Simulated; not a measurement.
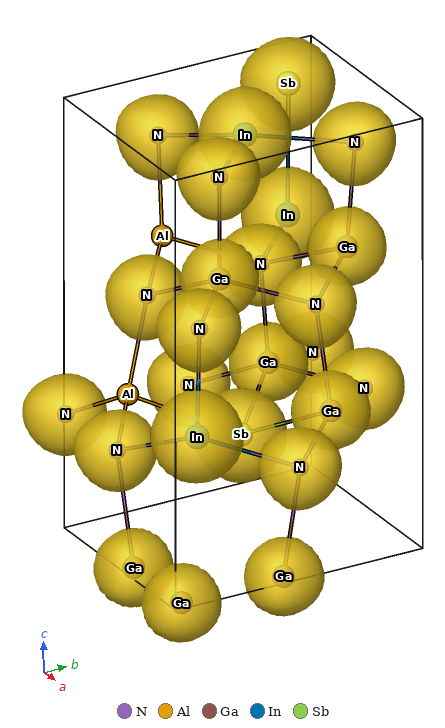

Figure. Al2In3Ga7Sb2N10. Isosurface of the valence charge density (pseudo) at 0.8 e/Å³ (yellow), seen slightly off an axis. Sticks mark near contacts.

Space group P1; a generated structure, not necessarily the stable one.

Method: DFT PBE, scalar-relativistic, plane waves, PAW.

Core electrons are frozen (PAW), and the valence fields are smoothed inside the atomic spheres.

**What does this surface tell about the bonding?**

At this value the density breaks into separate islands; it holds about 70 % of the electrons treated as valence (semicore included). It bridges none of the near contacts. It is pinched off along the sampled Al–N (1.92 Å), Ga–N (2.00 Å), In–N (2.15 Å) and Ga–Sb (2.41 Å) contacts. On the grid the lowest density along these lines, outside the cores, is 0.54 e/Å³ (Al–N, 1.92 Å), 0.66 e/Å³ (Ga–N, 2.00 Å), 0.6 e/Å³ (In–N, 2.15 Å) and 0.57 e/Å³ (Ga–Sb, 2.41 Å).

Time and hardware: the PBE single point behind this (24 atoms in its input) took 2.1 min of wall time on 4 threads of Intel Xeon Platinum 8259CL (Skylake/Cascade Lake), with a peak memory of 2.4 GiB. The host was shared, and the program was a development build.
